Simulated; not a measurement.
Run report: Gd2SeO2, density-of-states calculation (part 2 of 2)

Continued. System: Gd2SeO2 (P1, 5 atoms in the cell). Method: DFT with PBE0, PAW plane waves, spin-polarised; cutoff 420 eV, 2×2×1 k-mesh, Fermi–Dirac smearing, collinear spins. The structure is a deliberately distorted cell.

Geometry of the input (Å; fractional positions):
```
3.8462  0.0309  -0.0020
-1.8963  3.3371  -0.0057
-0.0035  -0.0136  6.8661
Se 0.0133  0.9971  0.9981
O  0.3362  0.6708  0.6097
O  0.6501  0.3257  0.3850
Gd 0.2822  0.6890  0.2876
Gd 0.6656  0.3166  0.7127
```

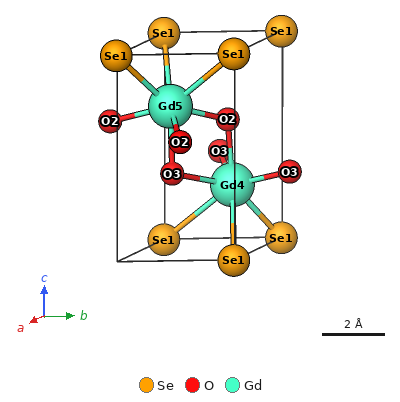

*The structure (ball-and-stick view of the cell of the calculation, seen slightly off an axis; bonded neighbours outside the cell are drawn too; atoms are numbered from 1 in the order of the input).*

**The program's output, continued**
```
SCF iter   1: F=—  HF=-25273.442064 eV  |F-HF|=—  |Δ(HF+E_count)|=         —  Δρ=2.27e-1 (↑2.27e-1 ↓1.33e-1)  dr2=3.66e1  dr2_m=2.13e1  M=12.158 μB ∫|m|=12.217 μB  β_m=0.48  ethr=5.73e-2  ⟨swp⟩=2.4  Hψ=1708  notcnv=0
Mixer restart at iter 1: flushing history
preconditioner: auto → Kerker (q_TF=auto, 2.585 Å⁻¹)  [metal: Δε(μ)=0.077 eV  Ē_g=11.294 eV  σ=0.100 eV  W_gap=0.19  n_scr=22 (ndim 8)  ℏωp=27.9 eV  f_vac=0.000  D(μ)=10.95/eV (n_scr^D=148)]
spin=Collinear: Kerker preconditioning applied to the charge; magnetization (m = ρ↑ − ρ↓) channel mixes plain (no charge-response kernel on spin).
iter 2 solved again at ethr=3.50e-3 eV; its pass at ethr=5.72e-2 eV (dr2=2.24e0 eV) is discarded
SCF iter   2: F=—  HF=-25272.994018 eV  |F-HF|=—  |Δ(HF+E_count)|=   4.48e-1  Δρ=1.81e-1 (↑1.50e-1 ↓1.81e-1)  dr2=2.26e0  dr2_m=2.18e1  M=13.995 μB ∫|m|=14.049 μB  β_m=0.37  ethr=3.50e-3  ⟨swp⟩=3.6  Hψ=1574  notcnv=0  defer=1
Mixer restart at iter 2: flushing history
preconditioner: auto → none  [insulator: Δε(μ)=1.152 eV  Ē_g=11.573 eV  σ=0.100 eV  W_gap=0.99  n_scr=22 (ndim 8)  ℏωp=27.9 eV  f_vac=0.000  D(μ)=0.05/eV (n_scr^D=0)]
SCF iter   3: F=—  HF=-25271.381361 eV  |F-HF|=—  |Δ(HF+E_count)|=    1.61e0  Δρ=1.21e-1 (↑9.62e-2 ↓1.21e-1)  dr2=1.23e0  dr2_m=9.27e0  M=13.991 μB ∫|m|=14.000 μB  β_m=0.61  ethr=3.50e-3  ⟨swp⟩=3.2  Hψ=775  notcnv=0  defer=2
Mixer restart at iter 3: flushing history
SCF iter   4: F=—  HF=-25270.153843 eV  |F-HF|=—  |Δ(HF+E_count)|=    1.23e0  Δρ=5.52e-2 (↑4.18e-2 ↓5.52e-2)  dr2=6.13e-1  dr2_m=1.73e0  M=13.979 μB ∫|m|=13.980 μB  β_m=1.00  ethr=1.93e-3  ⟨swp⟩=4.2  Hψ=918  notcnv=0  defer=2
SCF iter   5: F=—  HF=-25272.039730 eV  |F-HF|=—  |Δ(HF+E_count)|=    1.89e0  Δρ=1.35e-2 (↑8.32e-3 ↓1.35e-2)  dr2=2.44e-1  dr2_m=2.35e-2  M=13.999 μB ∫|m|=14.000 μB  β_m=0.30  ethr=9.57e-4  ⟨swp⟩=4.6  Hψ=946  notcnv=0  defer=2
Mixer restart at iter 5: flushing history
spin-set hold released at iteration 5 (site moments contracting): the magnetisation degrees of freedom join the quasi-Newton model from the next iteration; the mixer history was flushed
SCF iter   6: F=—  HF=-25275.072285 eV  |F-HF|=—  |Δ(HF+E_count)|=    3.03e0  Δρ=6.94e-3 (↑5.83e-3 ↓6.94e-3)  dr2=7.90e-2  dr2_m=8.08e-3  M=13.997 μB ∫|m|=13.998 μB  β_m=0.65  ethr=3.81e-4  ⟨swp⟩=5.0  Hψ=1026  notcnv=0  defer=1
SCF iter   7: F=—  HF=-25279.290395 eV  |F-HF|=—  |Δ(HF+E_count)|=    4.22e0  Δρ=5.05e-2 (↑5.05e-2 ↓4.57e-2)  dr2=1.25e1  dr2_m=5.26e-1  M=13.359 μB ∫|m|=13.363 μB  β_m=0.42  ethr=1.23e-4  ⟨swp⟩=6.1  Hψ=1559  notcnv=0  defer=6
SCF iter   8: F=—  HF=-25277.946123 eV  |F-HF|=—  |Δ(HF+E_count)|=    1.34e0  Δρ=7.76e-3 (↑5.58e-3 ↓7.76e-3)  dr2=2.12e-1  dr2_m=7.05e-3  M=14.000 μB ∫|m|=14.003 μB  β_m=0.35  ethr=1.23e-4  ⟨swp⟩=6.5  Hψ=1555  notcnv=0  defer=1
SCF iter   9: F=—  HF=-25277.901001 eV  |F-HF|=—  |Δ(HF+E_count)|=   4.51e-2  Δρ=3.96e-3 (↑2.81e-3 ↓3.96e-3)  dr2=2.78e-2  dr2_m=4.58e-3  M=14.000 μB ∫|m|=14.002 μB  β_m=0.54  ethr=1.23e-4  ⟨swp⟩=5.2  Hψ=1001  notcnv=0  defer=1
SCF iter  10: F=—  HF=-25277.896408 eV  |F-HF|=—  |Δ(HF+E_count)|=   4.59e-3  Δρ=1.44e-3 (↑1.13e-3 ↓1.44e-3)  dr2=4.36e-3  dr2_m=9.91e-4  M=14.000 μB ∫|m|=14.001 μB  β_m=0.59  ethr=4.35e-5  ⟨swp⟩=3.1  Hψ=801  notcnv=0
SCF iter  11: F=—  HF=-25277.896737 eV  |F-HF|=—  |Δ(HF+E_count)|=   3.29e-4  Δρ=9.50e-4 (↑9.50e-4 ↓9.36e-4)  dr2=2.72e-3  dr2_m=1.92e-4  M=14.000 μB ∫|m|=14.002 μB  β_m=0.49  ethr=6.81e-6  ⟨swp⟩=4.4  Hψ=847  notcnv=0
SCF iter  12: F=-25277.895952 eV  HF=-25277.896134 eV  |F-HF|=1.82e-4  |Δ(HF+E_count)|=   6.03e-4  Δρ=3.80e-4 (↑3.73e-4 ↓3.80e-4)  dr2=2.09e-4  dr2_m=5.96e-5  M=14.000 μB ∫|m|=14.002 μB  ethr=4.24e-6  ⟨swp⟩=4.4  Hψ=807  notcnv=0
SCF 1 stopped early in 12 iterations: F = -25277.895952 eV  dr2 = 2.09e-4
  greatest PAW one-centre occupation: 1.000 electrons in one spin orbital (limit 2), on the Se atom at site 0 (counted from 0), in its partial waves of l = 2
Initial density: handed on by an earlier stage of this run
Starting moments: Σ|m| = 13.7 μB on 2 of 5 sites; this step starts from the density that it was given
Initial wavefunctions: those handed on with the density
Functional: x = 0.75 pbe(κ = 0.804, μ = 0.2195149727645171) + 0.25 exact, c = pbe(β = 0.06672455060314922)
Frozen-core exchange: fock
SCF iter   1: F=—  HF=-25281.697086 eV  |F-HF|=—  |Δ(HF+E_count)|=         —  Δρ=1.00e-2 (↑7.35e-3 ↓1.00e-2)  dr2=1.44e-1  dr2_m=4.50e-2  M=14.000 μB ∫|m|=14.089 μB  β_m=0.30  ethr=3.27e-6  ⟨swp⟩=6.4  Hψ=1838  notcnv=0
preconditioner: auto → none  [insulator: Δε(μ)=4.380 eV  Ē_g=17.008 eV  σ=0.100 eV  W_gap=1.00  n_scr=22 (ndim 8)  ℏωp=27.9 eV  f_vac=0.037  D(μ)=0.00/eV (n_scr^D=0)]
SCF iter   2: F=—  HF=-25281.751423 eV  |F-HF|=—  |Δ(HF+E_count)|=   5.43e-2  Δρ=7.46e-3 (↑6.37e-3 ↓7.46e-3)  dr2=4.27e-2  dr2_m=3.21e-2  M=14.000 μB ∫|m|=14.125 μB  β_m=0.56  ethr=3.27e-6  ⟨swp⟩=4.5  Hψ=1251  notcnv=0
SCF iter   3: F=—  HF=-25281.740086 eV  |F-HF|=—  |Δ(HF+E_count)|=   1.13e-2  Δρ=2.47e-3 (↑2.47e-3 ↓1.79e-3)  dr2=1.30e-2  dr2_m=5.37e-4  M=14.000 μB ∫|m|=14.159 μB  β_m=0.58  ethr=3.27e-6  ⟨swp⟩=5.0  Hψ=1343  notcnv=0
SCF iter   4: F=—  HF=-25281.735320 eV  |F-HF|=—  |Δ(HF+E_count)|=   4.77e-3  Δρ=1.10e-3 (↑6.43e-4 ↓1.10e-3)  dr2=1.17e-3  dr2_m=3.77e-4  M=14.000 μB ∫|m|=14.156 μB  β_m=0.58  ethr=3.27e-6  ⟨swp⟩=4.0  Hψ=1074  notcnv=0
SCF iter   5: F=—  HF=-25281.734970 eV  |F-HF|=—  |Δ(HF+E_count)|=   3.50e-4  Δρ=3.14e-4 (↑2.37e-4 ↓3.14e-4)  dr2=1.09e-4  dr2_m=4.79e-5  M=14.000 μB ∫|m|=14.159 μB  β_m=0.59  ethr=1.74e-6  ⟨swp⟩=3.5  Hψ=717  notcnv=0
SCF iter   6: F=-25281.734930 eV  HF=-25281.734942 eV  |F-HF|=1.24e-5  |Δ(HF+E_count)|=   2.79e-5  Δρ=1.39e-4 (↑1.00e-4 ↓1.39e-4)  dr2=1.60e-5  dr2_m=9.55e-6  M=14.000 μB ∫|m|=14.160 μB  ethr=1.55e-7  ⟨swp⟩=4.0  Hψ=874  notcnv=0
SCF 2 stopped early in 6 iterations: F = -25281.734930 eV  dr2 = 1.60e-5
  Residual-converged pass: ⟨swp⟩=4.5  Hψ=1167  notcnv=0  max |occ|·‖R‖ = 6.1e-6 eV (tolerance 6.7e-6 eV)  dr2=1.66e-5  dr2_m=9.59e-6  dr2_onsite=1.05e-5  max |Δocc| = 4.4e-15
  greatest PAW one-centre occupation: 1.002 electrons in one spin orbital (limit 2), on the Gd atom at site 3 (counted from 0), in its partial waves of l = 0
hybrid outer 1: dexx = +1.084e-1 eV, tail = 7.28e-4 eV
Frozen-core exchange: fock
SCF iter   1: F=—  HF=-25281.731971 eV  |F-HF|=—  |Δ(HF+E_count)|=         —  Δρ=9.52e-5 (↑9.52e-5 ↓7.45e-5)  dr2=2.15e-5  dr2_m=1.42e-6  M=14.000 μB ∫|m|=14.159 μB  β_m=0.30  ethr=5.69e-6  ⟨swp⟩=3.4  Hψ=801  notcnv=0
preconditioner: auto → none  [insulator: Δε(μ)=4.232 eV  Ē_g=17.006 eV  σ=0.100 eV  W_gap=1.00  n_scr=22 (ndim 8)  ℏωp=27.9 eV  f_vac=0.040  D(μ)=0.00/eV (n_scr^D=0)]
SCF iter   2: F=—  HF=-25281.732014 eV  |F-HF|=—  |Δ(HF+E_count)|=   4.26e-5  Δρ=8.68e-5 (↑8.68e-5 ↓7.54e-5)  dr2=1.75e-5  dr2_m=1.15e-6  M=14.000 μB ∫|m|=14.159 μB  β_m=0.60  ethr=2.90e-8  ⟨swp⟩=4.9  Hψ=1212  notcnv=0
SCF iter   3: F=—  HF=-25281.732013 eV  |F-HF|=—  |Δ(HF+E_count)|=   8.58e-7  Δρ=5.33e-5 (↑4.04e-5 ↓5.33e-5)  dr2=4.78e-6  dr2_m=2.23e-7  M=14.000 μB ∫|m|=14.159 μB  β_m=0.57  ethr=2.68e-8  ⟨swp⟩=3.9  Hψ=747  notcnv=0
SCF iter   4: F=—  HF=-25281.732012 eV  |F-HF|=—  |Δ(HF+E_count)|=   1.28e-6  Δρ=1.73e-5 (↑1.63e-5 ↓1.73e-5)  dr2=4.99e-7  dr2_m=1.02e-7  M=14.000 μB ∫|m|=14.159 μB  β_m=0.62  ethr=7.07e-9  ⟨swp⟩=4.1  Hψ=766  notcnv=0  defer=3
SCF iter   5: F=—  HF=-25281.732012 eV  |F-HF|=—  |Δ(HF+E_count)|=   5.01e-8  Δρ=6.80e-6 (↑6.80e-6 ↓5.48e-6)  dr2=8.00e-8  dr2_m=1.63e-8  M=14.000 μB ∫|m|=14.159 μB  β_m=0.60  ethr=7.41e-10  ⟨swp⟩=4.4  Hψ=1016  notcnv=0
SCF iter   6: F=—  HF=-25281.732012 eV  |F-HF|=—  |Δ(HF+E_count)|=   4.71e-9  Δρ=2.64e-6 (↑2.45e-6 ↓2.64e-6)  dr2=1.01e-8  dr2_m=3.27e-9  M=14.000 μB ∫|m|=14.159 μB  β_m=0.61  ethr=1.17e-10  ⟨swp⟩=4.9  Hψ=910  notcnv=0
SCF iter   7: F=—  HF=-25281.732012 eV  |F-HF|=—  |Δ(HF+E_count)|=  7.46e-10  Δρ=1.57e-6 (↑1.37e-6 ↓1.57e-6)  dr2=3.98e-9  dr2_m=1.01e-9  M=14.000 μB ∫|m|=14.159 μB  β_m=0.66  ethr=1.44e-11  ⟨swp⟩=4.8  Hψ=1036  notcnv=0  defer=1
SCF iter   8: F=—  HF=-25281.732012 eV  |F-HF|=—  |Δ(HF+E_count)|=  7.57e-10  Δρ=7.08e-7 (↑4.40e-7 ↓7.08e-7)  dr2=4.46e-10  dr2_m=2.11e-10  M=14.000 μB ∫|m|=14.159 μB  β_m=0.69  ethr=5.97e-12  ⟨swp⟩=4.5  Hψ=753  notcnv=0  defer=10
SCF iter   9: F=-25281.732012 eV  HF=-25281.732012 eV  |F-HF|=5.46e-11  |Δ(HF+E_count)|=  4.00e-11  Δρ=2.54e-7 (↑2.54e-7 ↓1.44e-7)  dr2=7.56e-11  dr2_m=2.34e-11  M=14.000 μB ∫|m|=14.159 μB  ethr=1.00e-12  ⟨swp⟩=3.9  Hψ=774  notcnv=0
SCF 3 converged in 9 iterations: F = -25281.732012 eV  dr2 = 7.56e-11
  Residual-converged pass: ⟨swp⟩=3.9  Hψ=937  notcnv=0  max |occ|·‖R‖ = 2.5e-7 eV (tolerance 2.7e-7 eV)  dr2=8.24e-11  dr2_m=2.36e-11  dr2_onsite=1.78e-11  max |Δocc| = 5.3e-19
hybrid outer 2: dexx = +2.638e-5 eV, tail = 7.22e-7 eV, Δε = 1.13e-2 eV (about 4.86e-4 eV left of the loop's levels), ΔF = 7.28e-3 eV/Å (tail 3.12e-3)
Frozen-core exchange: fock
SCF iter   1: F=—  HF=-25281.732010 eV  |F-HF|=—  |Δ(HF+E_count)|=         —  Δρ=3.46e-6 (↑3.46e-6 ↓1.74e-6)  dr2=6.28e-9  dr2_m=4.70e-9  M=14.000 μB ∫|m|=14.159 μB  β_m=0.30  ethr=5.64e-9  ⟨swp⟩=7.2  Hψ=843  notcnv=0
preconditioner: auto → none  [insulator: Δε(μ)=4.235 eV  Ē_g=17.007 eV  σ=0.100 eV  W_gap=1.00  n_scr=22 (ndim 8)  ℏωp=27.9 eV  f_vac=0.040  D(μ)=0.00/eV (n_scr^D=0)]
SCF iter   2: F=—  HF=-25281.732010 eV  |F-HF|=—  |Δ(HF+E_count)|=   3.22e-8  Δρ=3.25e-6 (↑3.25e-6 ↓1.90e-6)  dr2=3.48e-9  dr2_m=4.62e-9  M=14.000 μB ∫|m|=14.159 μB  β_m=0.50  ethr=6.08e-12  ⟨swp⟩=5.0  Hψ=1275  notcnv=0
SCF iter   3: F=—  HF=-25281.732010 eV  |F-HF|=—  |Δ(HF+E_count)|=   2.91e-9  Δρ=1.26e-6 (↑1.26e-6 ↓7.10e-7)  dr2=1.13e-9  dr2_m=4.79e-10  M=14.000 μB ∫|m|=14.159 μB  β_m=0.55  ethr=4.95e-12  ⟨swp⟩=4.1  Hψ=973  notcnv=0
SCF iter   4: F=—  HF=-25281.732010 eV  |F-HF|=—  |Δ(HF+E_count)|=  9.82e-11  Δρ=4.05e-7 (↑3.40e-7 ↓4.05e-7)  dr2=1.84e-10  dr2_m=8.54e-11  M=14.000 μB ∫|m|=14.159 μB  β_m=0.55  ethr=1.54e-12  ⟨swp⟩=4.4  Hψ=830  notcnv=0
SCF iter   5: F=-25281.732010 eV  HF=-25281.732010 eV  |F-HF|=7.28e-12  |Δ(HF+E_count)|=  1.09e-11  Δρ=1.59e-7 (↑1.09e-7 ↓1.59e-7)  dr2=9.95e-12  dr2_m=1.18e-11  M=14.000 μB ∫|m|=14.159 μB  ethr=1.00e-12  ⟨swp⟩=2.5  Hψ=638  notcnv=0
SCF 4 converged in 5 iterations: F = -25281.732010 eV  dr2 = 9.95e-12
  Residual-converged pass: ⟨swp⟩=3.9  Hψ=899  notcnv=0  max |occ|·‖R‖ = 2.5e-7 eV (tolerance 2.7e-7 eV)  dr2=1.13e-11  dr2_m=1.32e-11  dr2_onsite=8.40e-12  max |Δocc| = 1.4e-20
hybrid outer 3: dexx = +2.768e-8 eV, tail = 5.89e-10 eV, Δε = 1.83e-4 eV (about 8.87e-6 eV left of the loop's levels), ΔF = 2.08e-4 eV/Å (tail 8.44e-5)
this state was not tested for a lower state beside it, because the functional holds exact exchange (a hybrid, or Hartree-Fock), whose exchange loop this test does not read (fock_operator); the stability check (scf.self_checks: high) cannot read this state: a pseudopotential is PAW: the check reads norm-conserving sets alone
hybrid SCF converged: 3 outer / 20 inner (+12 warm-up), last move |dexx| = 2.77e-8 eV, tail = 5.89e-10 eV
Magnetization: 14.0000 μB (39.0000 up, 25.0000 down)
Absolute magnetization: 14.1579 μB (∫|ρ↑−ρ↓|, with the PAW one-centre terms)
Spin contamination: 0.0160 ħ² per cell (⟨S²⟩ above its minimum at these occupations)
Per-site moments (μB) at R_I (Å): [(-0.021875146047934443, 1.138716145914432), (-0.025864433948215634, 0.917975121880497), (-0.02470103194761817, 0.923223467724086), (6.842512360972778, 0.917975121880497), (6.855709253021101, 0.9288954257477782)]
Free energy (F): -25281.732010 eV
Frozen-core exchange: fock
Harris-Foulkes:  -25281.732010 eV  (|F-HF|=7.28e-12)
Internal energy: -25281.732010 eV  (E = F + TS)
E sigma→0 (E₀):  -25281.732010 eV
Fermi energy:    13.088852 eV
--- Per-component energies (eV) ---
  E_band       = -458.835003
  E_kinetic    = 1282.061397
  E_local      = -6701.384774  (includes V_loc(G=0)·N_el)
  E_nonlocal   = 69.771771
  E_hartree    = 2959.503467
  E_xc         = -558.190877
  E_vxc        = -617.014938  (∫ρ·V_xc dr)
  E_exx        = -251.706057  (= α·E_x^exact, valence–valence)
  E_paw        = -15037.916291  (= ΣΔE_a)
  E_vpaw       = 92.132474  (= ΣTr[D̂ρ^β])
  E_aug_tail   = 0.004282  (compensation charges beyond the density's cutoff)
  E_ewald      = -7043.537268
  E_core_change = -0.337661  (= ΣΔE_core)
  E_smearing   = -0.000000  (= −TS)
  E_closure    = 0.000000  (closes the sum)
  Σ components = -25281.732010   (vs F -25281.732010, Δ=0.00e0)
--- Forces (eV/Å), atoms counted from 1 ---
  atom   1  Se    -0.62486898     0.27279147    -0.27211229
  atom   2  O     -0.34571805    -0.22895610     1.45036266
  atom   3  O     -0.15749198     0.31424225    -0.91367379
  atom   4  Gd     1.37284142    -0.74244485     0.41606364
  atom   5  Gd    -0.24478562     0.38436885    -0.68064156
  max |Σ_I F_I| component: 2.32e-5 eV/Å
--- Stress (GPa, compression-positive) ---
        5.849075      -0.795399       0.124215
       -0.795399       6.883290      -0.195617
        0.124215      -0.195617       2.023537
  P = ⅓ Tr σ = 4.9186 GPa (49.186 kbar)
--- Band table (eV; the first three rows and the last of 8) ---
  k-point 0 ↑: bands = ["-38.4528", "-38.4490", "-38.4435", "-38.4118", "-38.4110", "-35.4048", "-35.2717", "-12.5686", "-11.5061", "-11.4580", "-11.4393", "-11.3673", "-11.3440", "-7.7544", "-7.4819", "-1.7831", "5.0348", "5.0569", "5.0648", "5.1056", "5.1316", "5.1363", "5.2189", "5.2328", "5.2573", "5.2736", "5.2857", "5.3123", "5.3395", "5.3648", "6.6859", "6.8334", "6.8692", "7.2770", "7.4796", "7.6822", "10.2211", "10.7578", "11.0086", "15.3089", "16.3168", "16.8285", "17.3775", "17.9569", "18.1006", "18.5162", "19.2806"]
  k-point 1 ↑: bands = ["-38.4527", "-38.4492", "-38.4438", "-38.4117", "-38.4108", "-35.3763", "-35.2492", "-12.6525", "-12.5722", "-11.6370", "-11.5764", "-11.5442", "-11.4509", "-6.8898", "-6.7383", "-1.3969", "5.0030", "5.0542", "5.0694", "5.1118", "5.1186", "5.1594", "5.1882", "5.1941", "5.2350", "5.2660", "5.3021", "5.3213", "5.3321", "5.3541", "6.4711", "7.1114", "7.2737", "7.4944", "8.0438", "8.4203", "9.0876", "9.3847", "9.9703", "15.2893", "16.9174", "17.6721", "17.7539", "18.2159", "18.5520", "19.4536", "20.0458"]
  k-point 2 ↑: bands = ["-38.4527", "-38.4491", "-38.4437", "-38.4117", "-38.4109", "-35.3774", "-35.2496", "-12.6790", "-12.4944", "-11.6381", "-11.5734", "-11.5441", "-11.4487", "-6.9699", "-6.7310", "-1.3998", "5.0241", "5.0604", "5.0760", "5.1117", "5.1268", "5.1520", "5.1854", "5.1952", "5.2376", "5.2645", "5.2985", "5.3233", "5.3287", "5.3506", "6.4688", "7.0147", "7.2110", "7.5073", "7.9600", "8.4767", "9.0751", "9.4572", "9.9746", "15.3832", "17.0190", "17.5716", "17.8953", "18.1531", "18.4508", "19.4940", "20.0588"]
  k-point 3 ↓: bands = ["-38.4577", "-38.4542", "-38.4479", "-38.4154", "-38.4144", "-32.0743", "-31.9487", "-10.9665", "-10.6602", "-9.3644", "-9.2812", "-9.0516", "-9.0402", "-6.6510", "-6.1574", "-1.3029", "6.1969", "7.0021", "7.2957", "7.4493", "7.9943", "8.3369", "8.6453", "9.4836", "9.9272", "15.9044", "17.3444", "17.7573", "17.7912", "17.8113", "17.9206", "17.9928", "18.0224", "18.0617", "18.0798", "18.1719", "18.1932", "18.2245", "18.2816", "18.3250", "18.7706", "19.0298", "19.1907", "19.3752", "19.5799", "20.7408", "20.9563"]
--- Löwdin populations: 5 sites ---
  site symbol       q [e]    m [muB]
     0     Se     16.5027    -0.0211
     1      O      6.7341    -0.0161
     2      O      6.7272    -0.0145
     3     Gd     16.9555     7.0176
     4     Gd     16.9332     7.0220
  spilling = 0.002301 (of n_electrons = 64.000000)
--- Bader charges: 5 sites ---
  site symbol  charge [e]  shift [e]    m [muB]
     0     Se     -1.3332     0.0000    -0.0028
     1      O     -1.4107     0.0008    -0.0091
     2      O     -1.4056     0.0006    -0.0081
     3     Gd      2.0696     0.0006     7.0083
     4     Gd      2.0799     0.0008     7.0117
  estimated error of the sums over rays = 5.4e-4 e
```

**Summary**

```csv
quantity,value
outcome,converged
space group (tolerance 0.01 Å),P1 (1)
electrons treated,64
free energy,−25281.7320 eV
Fermi energy,13.089 eV
gap on the k-point mesh,4.24 eV
net moment of the cell,14.00 μB
integrated absolute moment,14.16 μB
pressure,4.92 GPa
largest force (length of the vector),1.615 eV/Å
hardware,"2 threads of Arm Neoverse V2, 24 GiB of memory available, shared host"
wall time,41 s (CPU time 79 s)
peak memory,0.59 GiB
```

**Notes**

The program warns: no lower state was ruled out; the exchange loop's threshold is looser than advised for the stress; the SCF threshold is looser than advised for the printed stress. The k-point mesh may be coarse for a cell of this size, so the results may not be converged.
